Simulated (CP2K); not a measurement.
**CrB: 6 runs along one coordinate**

System: CrB (Fm-3m, 2 atoms in the cell).
Method: Kohn-Sham DFT of a periodic cell, LDA, GTH-PADE with UZH-TZVP basis (short-range sets on d metals), spin-polarised (CP2K 2026.2).

The 6 runs differ only in the geometry, by an even scaling of the cell at fixed fractional positions. The structure was built on a prototype by a generator; it need not be a known phase.

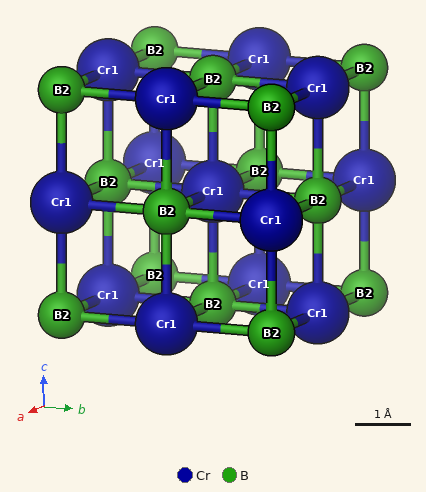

Figure 1. The structure of run 4 (ball-and-stick view of the cell 4 times as large as that of the calculation, set on its symmetry axes, seen slightly off an axis; atoms are numbered from 1 in the order of the input). An atom can appear more than once, as a periodic image.

**Input of run 4**
```
&GLOBAL
  PROJECT crb_eos
  RUN_TYPE ENERGY_FORCE
  PRINT_LEVEL LOW
&END GLOBAL
&FORCE_EVAL
  METHOD QS
  STRESS_TENSOR ANALYTICAL
  &DFT
    BASIS_SET_FILE_NAME BASIS_MOLOPT_UCL
    BASIS_SET_FILE_NAME BASIS_MOLOPT_UZH
    POTENTIAL_FILE_NAME GTH_POTENTIALS
    UKS T
    MULTIPLICITY 4
    WFN_RESTART_FILE_NAME previous-RESTART.kp
    &MGRID
      CUTOFF 500
      REL_CUTOFF 60
      NGRIDS 5
    &END MGRID
    &QS
      METHOD GPW
      EPS_DEFAULT 1.0E-10
    &END QS
    &KPOINTS
      SCHEME MONKHORST-PACK 11 11 11
      GAMMA_CENTERED T
      SYMMETRY T
      SYMMETRY_BACKEND SPGLIB
    &END KPOINTS
    &SCF
      SCF_GUESS RESTART
      EPS_SCF 1.0E-6
      MAX_SCF 150
      ADDED_MOS 13 16
      CHOLESKY OFF
      EPS_EIGVAL 1.0E-7
      &DIAGONALIZATION ON
        ALGORITHM STANDARD
      &END DIAGONALIZATION
      &MIXING ON
        METHOD PULAY_MIXING
        ALPHA 0.4
        BETA 1.5
        NBUFFER 6
      &END MIXING
      &SMEAR ON
        METHOD FERMI_DIRAC
        ELECTRONIC_TEMPERATURE [K] 300.557
      &END SMEAR
    &END SCF
    &XC
      &XC_FUNCTIONAL
        &LDA_X
        &END LDA_X
        &LDA_C_PW
        &END LDA_C_PW
      &END XC_FUNCTIONAL
    &END XC
    &PRINT
      &KPOINTS ON
      &END KPOINTS
      &MULLIKEN ON
      &END MULLIKEN
      &MO ON
        ENERGIES T
        OCCUPATION_NUMBERS T
        &EACH
          QS_SCF 0
        &END EACH
        ADD_LAST NUMERIC
      &END MO
    &END PRINT
  &END DFT
  &SUBSYS
    &CELL
      A 2.9605897897 0.0000000000 0.0000000000
      B 1.4802948949 2.5639459680 0.0000000000
      C 1.4802948949 0.8546486560 2.4173114409
      PERIODIC XYZ
    &END CELL
    &COORD
      SCALED
      Cr  0.5000000000 0.5000000000 0.5000000000
      B   0.0000000000 0.0000000000 0.0000000000
    &END COORD
    &KIND Cr
      BASIS_SET TZVP-MOLOPT-SR-GTH-q14
      POTENTIAL GTH-PADE-q14
      MAGNETIZATION 3.0
    &END KIND
    &KIND B
      BASIS_SET TZVP-MOLOPT-PBE-GTH-q3
      POTENTIAL GTH-PADE-q3
    &END KIND
    &PRINT
      &ATOMIC_COORDINATES ON
      &END ATOMIC_COORDINATES
      &CELL ON
      &END CELL
    &END PRINT
  &END SUBSYS
  &PRINT
    &FORCES ON
    &END FORCES
    &STRESS_TENSOR ON
    &END STRESS_TENSOR
  &END PRINT
&END FORCE_EVAL
```

Command:
```bash
OMP_NUM_THREADS=1 cp2k.psmp -i crb_eos.inp -o crb_eos.out
```

Lattice vectors (Å) and fractional positions of run 4:
```
   2.960590    0.000000    0.000000
   1.480295    2.563946    0.000000
   1.480295    0.854649    2.417311
Cr  0.500000  0.500000  0.500000
B   0.000000  0.000000  0.000000
```

Run 3 differs from it as follows:
```diff
-      A 2.9605897897 0.0000000000 0.0000000000
-      B 1.4802948949 2.5639459680 0.0000000000
-      C 1.4802948949 0.8546486560 2.4173114409
+      A 2.9213720622 0.0000000000 0.0000000000
+      B 1.4606860311 2.5299824197 0.0000000000
+      C 1.4606860311 0.8433274732 2.3852903004
```

**Results, with one run withheld**

```tsv
run	volume per atom (Å³)	free energy per atom, from the lowest run given (meV)	pressure (GPa)
1	8.455	0.00	2.63
2	8.635	0.53	−3.48
3	8.815	?	?
4	9.175	38.63	−18.35
5	9.355	61.52	−22.35
6	9.534	88.67	−25.95
```

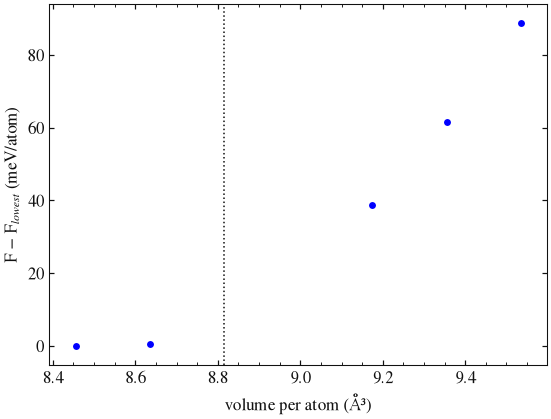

Figure 2. Free energy per atom of the runs given; the dotted line marks run 3.

What should run 3 give?

A cubic polynomial in V^(−2/3) (the Birch–Murnaghan form), fitted to the 5 runs given, misses them by at most 0.03 meV per atom. With x = V^(−2/3) − 0.23087 Å⁻², it reads F = 22.173 − 5266.2 x + 3.0524e+05 x² − 1.0447e+05 x³ (meV per atom). At run 3 it gives 7.56 meV per atom, and the run itself gives 7.57. The slope of the fit gives a pressure −dF/dV of −8.94 GPa there, and the run prints −8.97 GPa. The fit has its minimum at 8.530 Å³ per atom, where V d²F/dV² gives 290 GPa: the bulk modulus at this level, since symmetry fixes the shape and the positions.

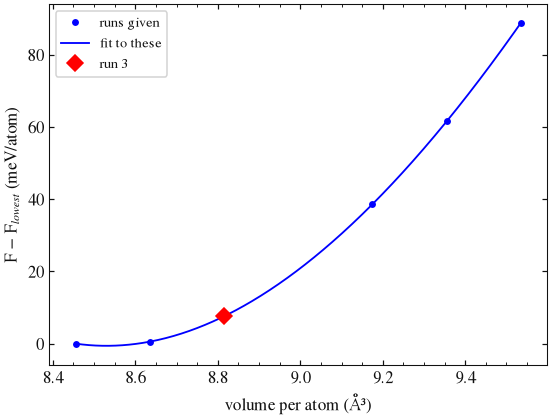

Figure 3. The fit and the withheld run.

**Some lines of the output (run 3)**
```
[...]
 CELL_REF| Volume [angstrom^3]:                                        17.629728
                        Smear method:                                FERMI_DIRAC
  Step     Update method      Time    Convergence         Total energy    Change
  Fermi energy:                                                 0.48259234694506
  Total energy:                                               -89.67018130716748
  Total energy (extrapolated to T->0):                        -89.67012061888256
 MO| E(Fermi):            0.482592 a.u.         13.132006 eV
 MO| Band gap:            0.000000 a.u.          0.000002 eV
 MO| Band gap:            0.010188 a.u.          0.277231 eV
 MO| Band gap:            0.031730 a.u.          0.863411 eV
 MO| Band gap:            0.059195 a.u.          1.610790 eV
 MO| Band gap:            0.093049 a.u.          2.532002 eV
 MO| Band gap:            0.135029 a.u.          3.674326 eV
 MO| Band gap:            0.107263 a.u.          2.918769 eV
```

Time and hardware: 5 timed runs behind this (LDA single point; inputs of 2 atoms) took 2.1 to 2.7 min of wall time each (median 2.4 min), on one thread of Arm Neoverse V2. The hosts were shared, so the times are rough.
